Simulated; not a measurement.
# A defect in a wire: W wire along [110], 3 atoms a period, Co placed on top of one W, part 2 of 5

Wanted: the relaxed defect and the transmission past it, beside the channels of the perfect wire.

DFT PBE, plane waves, PAW; relaxation of a wire's period (the session's first sound run).

So far. Step 2 (The relaxed wire): The cell's length comes to 4.188 Å with spin left out.

## Step 3: Bands of the perfect wire

This step: DFT PBE, plane waves, PAW; channels and complex bands of a perfect wire.

At the relaxed period the Bloch states of the perfect wire are found at each energy: those that move forward count the open channels, and those that decay describe how a disturbance dies away inside the wire itself. An energy step of 0.035 eV is under the 0.039 eV that the program asks for its thermal average at 300 K.

The input, input.yaml:

```yaml
crystal:
  lattice:
    - [9.97, 0.0, 0.0]
    - [0.0, 6.8, 0.0]
    - [0.0, 0.0, 4.188012603]
  atoms:
    - { symbol: W, position: [0.5, 0.5, 0.0] }
    - { symbol: W, position: [0.376280949, 0.5, 0.5] }
    - { symbol: W, position: [0.623719051, 0.5, 0.5] }
kpoints:
  mp_grid: { grid: [1, 1, 20] }
scf:
  occupations: { method: fermi_dirac, width: 0.05 }
hamiltonian:
  xc: pbe
output:
  transmission:
    e_range: [-1.26, 1.26]
    de: 0.035
    kmesh: [1, 1]
    reduced_basis: true
    leads: [[0, 0]]
basis:
  ecutwfc: "350 eV"
```

Launch:

```sh
$ dft run input.yaml --threads 4 --pin off --max-ram 16384MiB --backend cpu --events-out ev --progress --plain --runs-dir out
```

Numbers of over 12 decimals in the logs are rounded to 6 here.

Log:

```text
Warning: basis.ecutwfc = 350 eV is below the records' recommended 420 eV, and the density's cutoff is lower with it unless basis.ecutrho_ratio is high enough to keep the records' density cutoff: compare with a run at a higher cutoff
[...]
Crystal: 3 atoms, lattice volume = 283.931 Å³
Basis set: ecut = 350 eV, 4267 PW (Γ)
Bands: 26, of which v1, the nominal top of the filled ones, is band 21 counted from 1 (20 counted from 0)
Symmetry: 8 space group operations
[...]
k-points: 11 of 20
[...]
SCF iter   1: F=—  HF=-31142.448285 eV  |F-HF|=—  |Δ(HF+E_count)|=         —  Δρ=7.06e-3  dr2=2.42e-1  ethr=1.77e-3  ⟨swp⟩=5.9  Hψ=1191  notcnv=0
[...]
SCF iter   9: F=-31142.430644 eV  HF=-31142.430644 eV  |F-HF|=1.17e-8  |Δ(HF+E_count)|=   8.64e-8  Δρ=2.18e-6  dr2=3.14e-8  ethr=2.38e-10  ⟨swp⟩=2.2  Hψ=750  notcnv=0
SCF 1 converged in 9 iterations: F = -31142.430644 eV  dr2 = 3.14e-8
[...]
transmission: 5 of 30 steps passed
transmission: 10 of 30 steps passed
[...]
transmission: 30 of 30 steps passed
SCF converged after 9 iterations
Free energy (F): -31142.430644 eV
[...]
Internal energy: -31142.388277 eV  (E = F + TS)
E sigma→0 (E₀):  -31142.409460 eV
Entropy (-TS):   -0.042367 eV (-14.122 meV/atom)
Fermi energy:    0.662854 eV
[...]
--- Band table (eV; the first three rows and the last of 11) ---
  k-point 0: bands = [... 17 lower, -1.1674, -0.9997, -0.9172, 0.3657, 0.8046, 0.9245, 1.0270, 1.6587, ... 1 higher]
  k-point 1: bands = [... 17 lower, -1.3241, -0.9711, -0.6568, 0.1817, 0.8310, 1.1337, 1.1379, 1.6631, ... 1 higher]
  k-point 2: bands = [... 17 lower, -1.2765, -1.0284, -0.2564, -0.1202, 0.9216, 1.4143, 1.5105, 1.6760, ... 1 higher]
  k-point 10: bands = [... 17 lower, -0.8608, -0.6384, -0.4300, 0.7156, 0.7440, 0.7867, 0.8690, 1.8494, ... 1 higher]
--- Transmission ---
  basis      : 503 plane waves across, 5 finite elements along
  points     : 1, standing for a mesh of 1 x 1
  filling    : by the input's occupations and mesh, since the crystals that have channels conduct as metals do. If one of these is a semiconductor, that mesh has misplaced its level
  energies   : 73 from -1.260000 to 1.260000 eV about the Fermi level, 0.035000 eV apart; the leads are filled to 0.000000 eV, and channels, transmission and decay are at 0.000000 eV
  crystal 0  : W3, at the sites [0, 0], period 4.1880 Å: whole cells are its period
    offset         : up to 0.0000 Å between an atom of the period and one for which it stands
    filled         : 2.1 meV over the level at which it is neutral
    channels       : 3.000000e0 a spin
    conductance    : 3.2472e14 S/m² at 300 K; may be off by some 0.0 % by where its bands' edges are placed, 0.3 % from the distance to neutral
```

Elapsed: 29 s, on 4 threads of Arm Neoverse V1, shared host; peak memory 0.74 GiB.

This step gave:

```yaml
energy_at_zero_smearing: -31142.4095 eV
channels_at_the_energy_nearest_the_fermi_level_one_spin: 3
conductance_of_the_lead_as_this_run_defines_it: 2.841 G₀
band_gap: 0 eV
```

Table of open channels of the lead, one spin by energy, zero at the Fermi level:

```csv
energy (eV),"open channels of the lead, one spin"
-1.190,3
-1.015,4
-0.805,2
-0.595,2
-0.385,2
-0.210,1
0.000,3
0.210,4
0.385,6
0.595,6
0.805,6
1.015,5
1.190,3
```

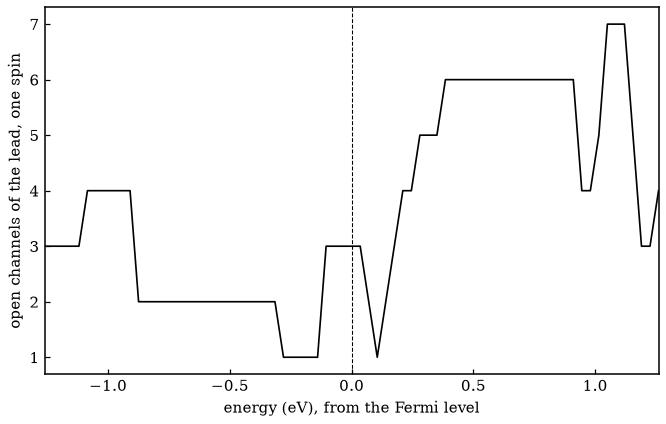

Open channels of the lead, one spin against energy.

The slowest values at each energy, most degenerate partners merged, listed up to 1.5 1/Å. Table of Im kz of the slowest decaying states by energy, zero at the Fermi level:

```
energy (eV)  decay 1 (Å⁻¹)  decay 2 (Å⁻¹)  decay 3 (Å⁻¹)  decay 4 (Å⁻¹)
     -1.015          0.150          0.399          0.418          0.749
     -0.490         0.0793          0.156          0.333          0.450
      0.000         0.0540          0.120          0.198          0.249
      0.490          0.418          0.521          0.644          0.723
      1.015         0.0112          0.310          0.456          0.651
```

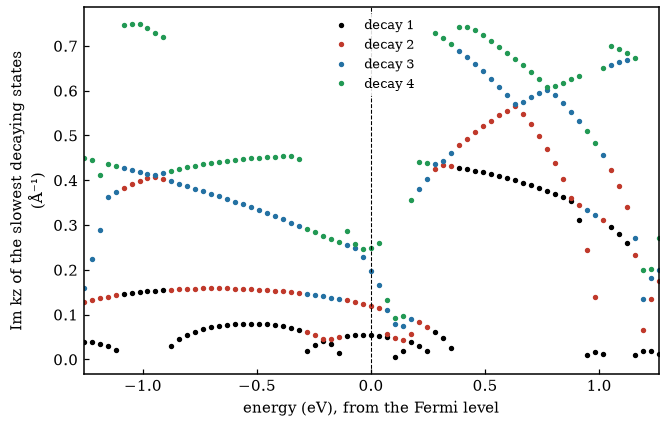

Im kz of the slowest decaying states against energy.

By hand: the program gives 3.2472 × 10^14 S/m² over the cell's cross-section of 67.80 Å² = 6.780 × 10^-19 m², so one cell conducts 2.201 × 10^-4 S. Divided by G0 = 2e²/h = 7.748 × 10^-5 S this is 2.84 G0, a resistance of 4.54 kΩ.

At the computed energy nearest the Fermi level there are 3 channels a spin, and the thermal average gives 2.84 G₀.

(Part 2 of 5 ends here.)

[Logs are printed without paths, hosts, clocks, repeated set-up lines and the standing remarks that a program may print on its own settings, such as how far it seeks lower states.]

[Hosts, paths, dates, database ids (printed as entryN), source tags and the programs' standing remarks are cut or masked in the printed files.]
